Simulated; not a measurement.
# Band-structure calculation, with input and output: Ga

Ga (Pm-3m, 1 atom in the cell), computed with DFT, PBE, PAW with the program's default frozen-core files, scalar-relativistic, no spin polarisation.

It belongs to a series of runs on one base structure; here: volume scaled by 1, PAW files. Figures and captions count atoms from 1; the log counts them from 0 in places.

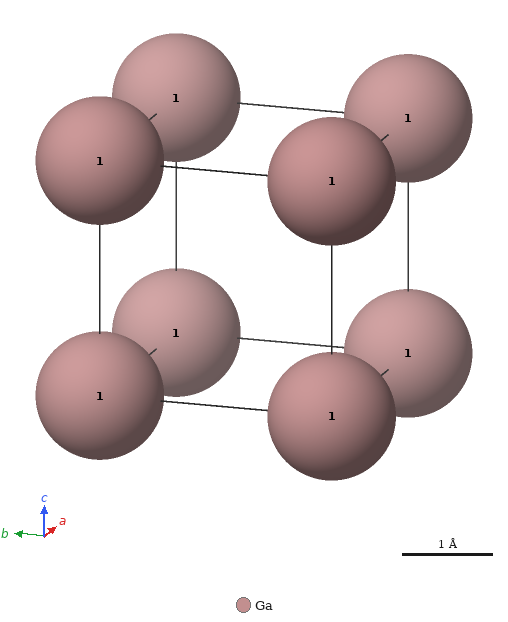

*The structure (spheres-only view of the cell of the calculation, seen at an oblique angle; atoms are numbered from 1 in the order of the input).*

## Summary

| quantity | value |
| --- | --- |
| outcome | converged |
| space group (tolerance 0.01 Å) | Pm-3m (221) |
| electrons treated | 13 |
| free energy | −3782.9440 eV |
| Fermi energy | 8.643 eV |
| pressure | 0.01 GPa |
| electronic character | metal |
| largest force (length of the vector) | under 0.001 eV/Å |
| hardware | 1 thread of Arm Neoverse V2, 24 GiB of memory available, shared host |
| wall time | 2.1 s |
| peak memory | 0.28 GiB |

## Input file
```yaml
crystal:
  lattice:
    - [2.7195601599, 0.0, 0.0]
    - [0.0, 2.7195601599, 0.0]
    - [0.0, 0.0, 2.7195601599]
  atoms:
    - { symbol: Ga, position: [0.0, 0.0, 0.0] }
kpoints:
  mp_grid: { grid: [14, 14, 14] }
  band_path:
    path:
      - [0.0, 0.0, 0.0]
      - [0.0, 0.5, 0.0]
      - [0.5, 0.5, 0.0]
      - [0.0, 0.0, 0.0]
      - [0.5, 0.5, 0.5]
      - [0.0, 0.5, 0.0]
      - [0.5, 0.5, 0.5]
      - [0.5, 0.5, 0.0]
    npoints: 8
scf:
  occupations: { method: fermi_dirac, width: 0.05 }
hamiltonian:
  xc: pbe
  pseudopotentials: { kind: paw }
output:
  forces: true
  stress: true
  eigenvalues: true
  populations: true
  dos: { projected: true, de: 0.2, e_range: [-14, 8] }
  write_density: true
  write_potential: true
  elf: true
  volumetric_format: npy
```

Launch command:
```bash
dft run input.yaml --threads 1 --pin off --max-ram 2048MiB --backend cpu --events-out ev --progress --plain --runs-dir out
```

## What the program printed
```
Engine: dft, aarch64-unknown-linux-gnu
Pseudopotentials: kind: paw
Pseudopotential: Ga, paw, valence charge 13, recommended cutoff 420 eV (normal), Ga.paw
Functional definition: PBE
  parameter kappa = 0.804
  parameter beta = 0.06672455060314922
  exchange = pbe_x(kappa = kappa, mu = beta*pi^2/3)
  correlation = pbe_c(beta = beta)
Crystal: 1 atoms, lattice volume = 20.114 Å³
Basis set: ecut = 420 eV, 389 PW (Γ), exchange–correlation on 40×40×40 points (8 copies of the dense FFT grid, shifted against one another)
Bands: 11, of which v1, the nominal top of the filled ones, is band 7 counted from 1 (6 counted from 0)
Symmetry: 48 space group operations
Space group: Pm-3m (ITA 221), of the structure as read, at distance tolerance 2.7e-5 Å
k-points: 120 of 2744
Non-local potential: Ga, projectors of the file, l = 0: 2, l = 1: 2, l = 2: 3, l = 3: 1
PAW form: soft (Blöchl's): semilocal exchange-correlation on the pseudo side does not see the compensation charge
PAW one-centre angular grid: Ga, 590 points (default); XC on 64 Gauss nodes
Initial density: superposition of atomic densities (neutral atoms: chi_scale 0, normalization atom), corrected by the library's trained network
Initial wavefunctions: pseudopotential atomic-orbital guess
Functional: x = pbe(κ = 0.804, μ = 0.2195149727645171), c = pbe(β = 0.06672455060314922)
SCF iter   1: F=—  HF=-3782.944172 eV  |F-HF|=—  |Δ(HF+E_count)|=         —  Δρ=8.19e-4  dr2=1.07e-4  ethr=1.77e-3  ⟨swp⟩=5.4  Hψ=7915  notcnv=0
preconditioner: auto → none  [metal: Δε(μ)=0.054 eV  Ē_g=21.529 eV  σ=0.050 eV  W_gap=0.25  n_scr=6 (ndim 8)  ℏωp=29.9 eV  f_vac=0.000  D(μ)=0.57/eV (n_scr^D=0)  sad-step TF]
SCF iter   2: F=—  HF=-3782.943996 eV  |F-HF|=—  |Δ(HF+E_count)|=   1.75e-4  Δρ=4.81e-4  dr2=1.19e-5  ethr=8.22e-7  ⟨swp⟩=2.0  Hψ=2955  notcnv=0
SCF iter   3: F=—  HF=-3782.943996 eV  |F-HF|=—  |Δ(HF+E_count)|=   2.73e-8  Δρ=2.59e-4  dr2=4.06e-6  ethr=9.13e-8  ⟨swp⟩=2.0  Hψ=1887  notcnv=0
SCF iter   4: F=—  HF=-3782.944007 eV  |F-HF|=—  |Δ(HF+E_count)|=   1.03e-5  Δρ=3.31e-5  dr2=1.31e-7  ethr=3.13e-8  ⟨swp⟩=2.0  Hψ=2057  notcnv=0
iter 5 did not close the SCF: its close was put off for the readings that it lacked (scf_convergence_deferred on its scf_iter line)
SCF iter   5: F=-3782.944007 eV  HF=-3782.944007 eV  |F-HF|=7.87e-10  |Δ(HF+E_count)|=   8.30e-8  Δρ=2.60e-6  dr2=4.36e-10  ethr=1.01e-9  ⟨swp⟩=2.0  Hψ=2059  notcnv=0
SCF iter   6: F=-3782.944007 eV  HF=-3782.944007 eV  |F-HF|=1.02e-10  |Δ(HF+E_count)|=  7.01e-10  Δρ=8.52e-7  dr2=6.86e-11  ethr=3.35e-12  ⟨swp⟩=4.5  Hψ=6325  notcnv=0
SCF 1 converged in 6 iterations: F = -3782.944007 eV  dr2 = 6.86e-11
  greatest PAW one-centre occupation: 0.994 electrons in one spin orbital (limit 2), on the Ga atom at site 0 (counted from 0), in its partial waves of l = 2
NSCF: frozen V_eff on 57 k-points
SCF converged after 6 iterations
Free energy (F): -3782.944007 eV
Harris-Foulkes:  -3782.944007 eV  (|F-HF|=1.02e-10)
Internal energy: -3782.939551 eV  (E = F + TS)
E sigma→0 (E₀):  -3782.941779 eV
Entropy (-TS):   -0.004456 eV (-4.456 meV/atom)
Fermi energy:    8.642875 eV
--- Per-component energies (eV) ---
  E_band       = -47.903635
  E_kinetic    = 114.607826
  E_local      = -1869.714918  (includes V_loc(G=0)·N_el)
  E_nonlocal   = 421.938338
  E_hartree    = 874.301839
  E_xc         = -69.273654
  E_vxc        = -58.011745  (∫ρ·V_xc dr)
  E_paw        = -1985.351477  (= ΣΔE_a)
  E_vpaw       = -405.327182  (= ΣTr[D̂ρ^β])
  E_aug_tail   = -0.000105  (compensation charges beyond the density's cutoff)
  E_ewald      = -1269.447401
  E_smearing   = -0.004456  (= −TS)
  E_closure    = 0.000000  (closes the sum)
  Σ components = -3782.944007   (vs F -3782.944007, Δ=0.00e0)
--- Forces (eV/Å), atoms counted from 1 ---
  atom   1  Ga    -0.00000000    -0.00000000    -0.00000000
  max |Σ_I F_I| component: 9.86e-32 eV/Å
--- Stress (GPa, compression-positive) ---
        0.008645       0.000000       0.000000
       -0.000000       0.008645       0.000000
        0.000000      -0.000000       0.008645
  P = ⅓ Tr σ = 0.0086 GPa (0.086 kbar)
--- Band table (eV; the first three rows and the last of 120) ---
  k-point 0: bands = ["-6.4363", "-6.4363", "-5.9253", "-5.9253", "-5.9253", "-1.8942", "17.5725", "17.5725", "17.5725", "20.4224", "20.4224"]
  k-point 1: bands = ["-6.4343", "-6.4191", "-5.9323", "-5.9323", "-5.9247", "-1.7911", "16.0143", "17.6796", "17.6796", "20.5091", "21.5192"]
  k-point 2: bands = ["-6.4289", "-6.3715", "-5.9520", "-5.9520", "-5.9230", "-1.4805", "13.6373", "17.9964", "17.9964", "20.7689", "22.2651"]
  k-point 119: bands = ["-6.2609", "-6.2609", "-6.2609", "-5.7814", "-5.7814", "11.2603", "11.2603", "11.2603", "12.3706", "16.8064", "16.8064"]
--- Löwdin populations: 1 site ---
  site symbol       q [e]
     0     Ga     12.9849
  spilling = 0.001160 (of n_electrons = 13.000000)
```

## File dos.tsv
```
# E-E_F[eV]	g_bin_mean(E)[states/eV]	N(E)
# format = dft-dos/2
# fermi_ev = 8.642875
# fermi_mp_grid = 14 14 14
# fermi_mp_shift = 0 0 0
# tetrahedron_fermi_ev = 8.648283
# g_bin_mean(E): the states in a bin one row spacing wide, centred on E, divided by that spacing. States that the method places at a single energy (under output.dos.method: tetrahedron, those of a tetrahedron whose four corners have one energy) are counted whole in the row whose bin holds that energy (on the edge of two bins, in the lower row). The sum of g_bin_mean over a run of rows, times the row spacing, is the number of states from half a spacing under the first of them to half a spacing over the last (a plain sum, not the trapezoid rule).
-14.000000	0.000000e0	1.000000e1
-13.800000	0.000000e0	1.000000e1
-13.600000	0.000000e0	1.000000e1
-13.400000	0.000000e0	1.000000e1
-13.200000	0.000000e0	1.000000e1
-13.000000	0.000000e0	1.000000e1
-12.800000	0.000000e0	1.000000e1
-12.600000	0.000000e0	1.000000e1
-12.400000	0.000000e0	1.000000e1
-12.200000	0.000000e0	1.000000e1
-12.000000	0.000000e0	1.000000e1
-11.800000	0.000000e0	1.000000e1
-11.600000	0.000000e0	1.000000e1
-11.400000	0.000000e0	1.000000e1
-11.200000	0.000000e0	1.000000e1
-11.000000	0.000000e0	1.000000e1
-10.800000	0.000000e0	1.000000e1
-10.600000	2.255221e-4	1.000000e1
-10.400000	3.767335e-2	1.000222e1
-10.200000	7.160688e-2	1.001386e1
-10.000000	9.671399e-2	1.003135e1
-9.800000	1.120857e-1	1.005200e1
-9.600000	1.307104e-1	1.007626e1
-9.400000	1.427660e-1	1.010380e1
-9.200000	1.540246e-1	1.013348e1
-9.000000	1.671431e-1	1.016551e1
-8.800000	1.803106e-1	1.020039e1
-8.600000	1.888800e-1	1.023731e1
-8.400000	1.982402e-1	1.027600e1
-8.200000	2.089552e-1	1.031669e1
-8.000000	2.201179e-1	1.035960e1
-7.800000	2.300775e-1	1.040468e1
-7.600000	2.394997e-1	1.045162e1
-7.400000	2.493138e-1	1.050048e1
-7.200000	2.596471e-1	1.055137e1
-7.000000	2.705387e-1	1.060437e1
-6.800000	2.864918e-1	1.065973e1
-6.600000	3.117040e-1	1.071953e1
-6.400000	3.382121e-1	1.078452e1
-6.200000	3.625466e-1	1.085477e1
-6.000000	3.579222e-1	1.092757e1
-5.800000	3.438907e-1	1.099789e1
-5.600000	3.304320e-1	1.106521e1
-5.400000	3.170862e-1	1.113001e1
-5.200000	3.035261e-1	1.119202e1
-5.000000	2.915091e-1	1.125152e1
-4.800000	2.791112e-1	1.130861e1
-4.600000	2.657950e-1	1.136310e1
-4.400000	2.539807e-1	1.141503e1
-4.200000	2.426987e-1	1.146470e1
-4.000000	2.387373e-1	1.151225e1
-3.800000	2.541244e-1	1.156147e1
-3.600000	2.720338e-1	1.161400e1
-3.400000	2.898469e-1	1.167020e1
-3.200000	3.093356e-1	1.173006e1
-3.000000	3.214657e-1	1.179347e1
-2.800000	3.291505e-1	1.185854e1
-2.600000	3.362340e-1	1.192511e1
-2.400000	3.416138e-1	1.199290e1
-2.200000	3.464745e-1	1.206172e1
-2.000000	3.518190e-1	1.213154e1
-1.800000	3.571420e-1	1.220244e1
-1.600000	3.641966e-1	1.227443e1
-1.400000	3.778010e-1	1.234853e1
-1.200000	3.948678e-1	1.242570e1
-1.000000	4.225404e-1	1.250662e1
-0.800000	4.982658e-1	1.259819e1
-0.600000	5.297691e-1	1.270283e1
-0.400000	5.010079e-1	1.280701e1
-0.200000	4.745589e-1	1.290378e1
0.000000	4.703340e-1	1.299749e1
0.200000	4.766704e-1	1.309316e1
0.400000	4.530699e-1	1.318605e1
0.600000	4.672563e-1	1.327852e1
0.800000	4.465544e-1	1.336918e1
1.000000	4.339315e-1	1.345725e1
1.200000	4.288687e-1	1.354341e1
1.400000	4.475605e-1	1.363028e1
1.600000	4.361539e-1	1.371958e1
1.800000	4.381815e-1	1.380662e1
2.000000	4.320432e-1	1.389453e1
2.200000	4.220883e-1	1.397938e1
2.400000	4.107045e-1	1.406257e1
2.600000	4.616297e-1	1.414796e1
2.800000	4.487426e-1	1.424133e1
3.000000	4.710486e-1	1.433083e1
3.200000	4.723755e-1	1.442845e1
3.400000	4.387238e-1	1.451822e1
3.600000	4.003318e-1	1.460312e1
3.800000	3.661343e-1	1.468037e1
4.000000	3.389176e-1	1.474948e1
4.200000	3.446007e-1	1.481691e1
4.400000	3.788769e-1	1.488984e1
4.600000	3.860562e-1	1.496631e1
4.800000	3.681986e-1	1.504159e1
5.000000	3.851679e-1	1.511645e1
5.200000	4.115348e-1	1.519857e1
5.400000	4.102160e-1	1.527827e1
5.600000	4.574264e-1	1.536424e1
5.800000	5.143662e-1	1.546135e1
6.000000	5.855355e-1	1.557350e1
6.200000	5.766619e-1	1.568889e1
6.400000	5.599090e-1	1.580381e1
6.600000	5.226393e-1	1.591178e1
6.800000	5.277317e-1	1.601571e1
7.000000	5.405389e-1	1.612313e1
7.200000	5.533757e-1	1.623186e1
7.400000	5.565023e-1	1.634477e1
7.600000	5.936110e-1	1.645627e1
7.800000	6.158248e-1	1.658098e1
8.000000	5.826995e-1	1.669963e1
```

## File v_z.tsv
```
# z_ang	v_es[eV]	v_tot[eV]
# format = dft-planar-average/11
# xc	pbe
# density_cutoff_ev	1680
# datasets	Ga=:simpson_from_first_knot:soft
# lattice	2.719560160	0.000000000	0.000000000
# lattice	0.000000000	2.719560160	0.000000000
# lattice	0.000000000	0.000000000	2.719560160
# sites	1
# site	31	0.000000000	0.000000000	0.000000000
0.000000	-9.629597e-2	-1.243878e1
0.135978	1.079448e-1	-1.211441e1
0.271956	7.247888e-1	-1.113407e1
0.407934	1.757898e0	-9.503546e0
0.543912	3.212878e0	-7.275303e0
0.679890	5.053870e0	-4.626559e0
0.815868	7.061997e0	-1.909289e0
0.951846	8.768183e0	3.601250e-1
1.087824	9.850437e0	1.800479e0
1.223802	1.042661e1	2.525127e0
1.359780	1.061621e1	2.747723e0
1.495758	1.042661e1	2.525127e0
1.631736	9.850437e0	1.800479e0
1.767714	8.768183e0	3.601250e-1
1.903692	7.061997e0	-1.909289e0
2.039670	5.053870e0	-4.626559e0
2.175648	3.212878e0	-7.275303e0
2.311626	1.757898e0	-9.503546e0
2.447604	7.247888e-1	-1.113407e1
2.583582	1.079448e-1	-1.211441e1
```

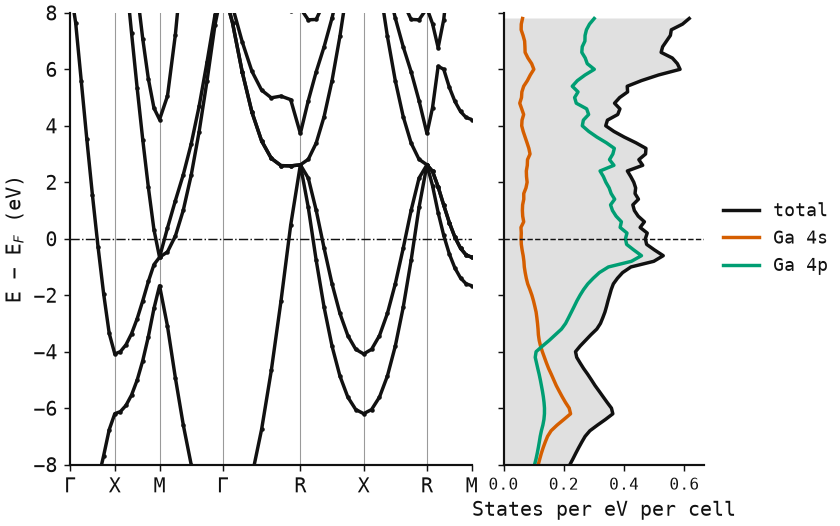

*Band structure along Γ–X–M–Γ–R–X–R–M and density of states (projected on Löwdin-orthogonalised atomic shells), with energies from the Fermi level.*

Bands cross the Fermi level: a metal at this level of theory.

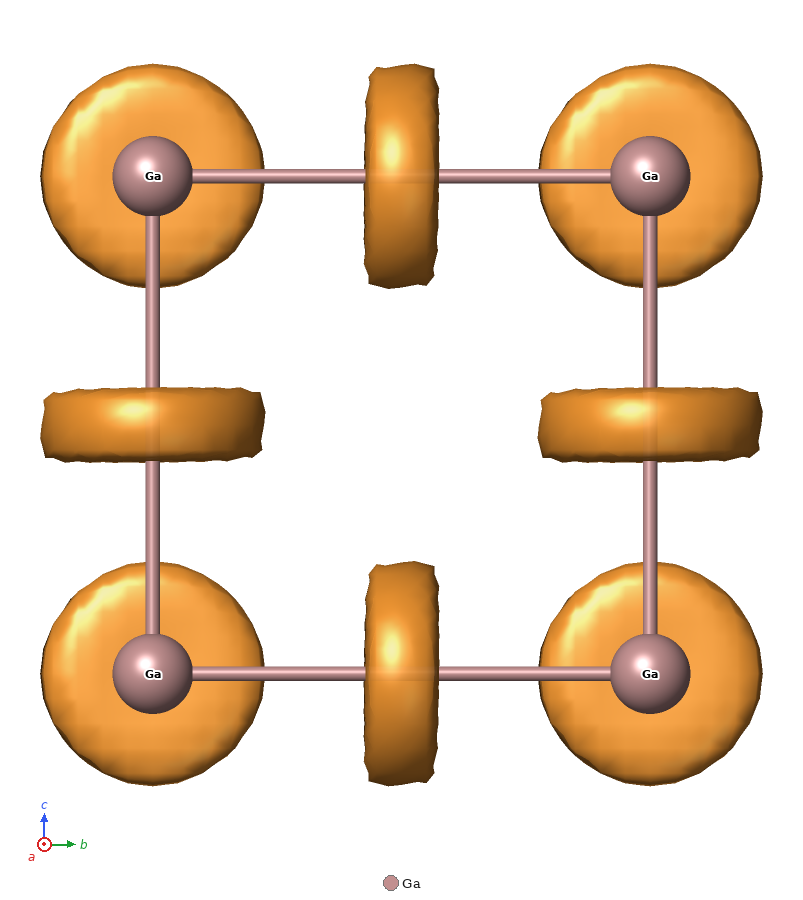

*Isosurface of the electron localisation function at 0.4 (orange), seen along the a axis. Core shells and regions of very low density are left out. Sticks mark near contacts. The outline is the cell set on symmetry axes.*

Values along some short contacts: Ga–Ga (2.72 Å): the ELF is about 0.50 at the midpoint, which marks metallic bonding. The fields are those of the smooth PAW valence density.

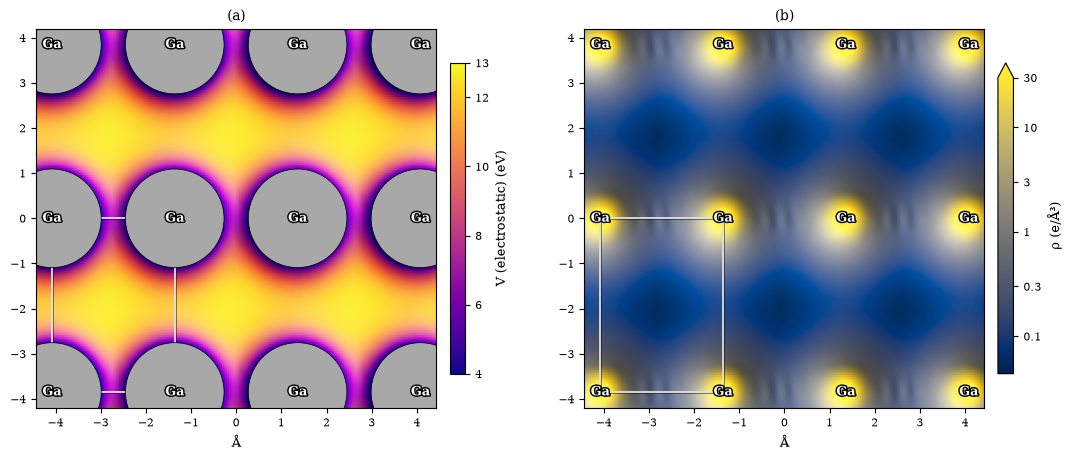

*(a) electrostatic potential energy of an electron; (b) valence charge density (pseudo) on the (101) plane of the conventional cell. Grey discs, where drawn, cover atomic cores.*

Atoms in the plane: Ga. Ga–Ga (2.72 Å): ρ at the midpoint is about 0.28 e/Å³, with its minimum of 0.24 e/Å³ about 1.2 Å from Ga. Away from the nuclei the density in this plane falls to 0.04 e/Å³ at its lowest. Outside the cores the potential energy rises away from the atoms and is highest about 2.3 Å from the nearest atoms; outside the discs it spans about 8 eV, and its zero is arbitrary.
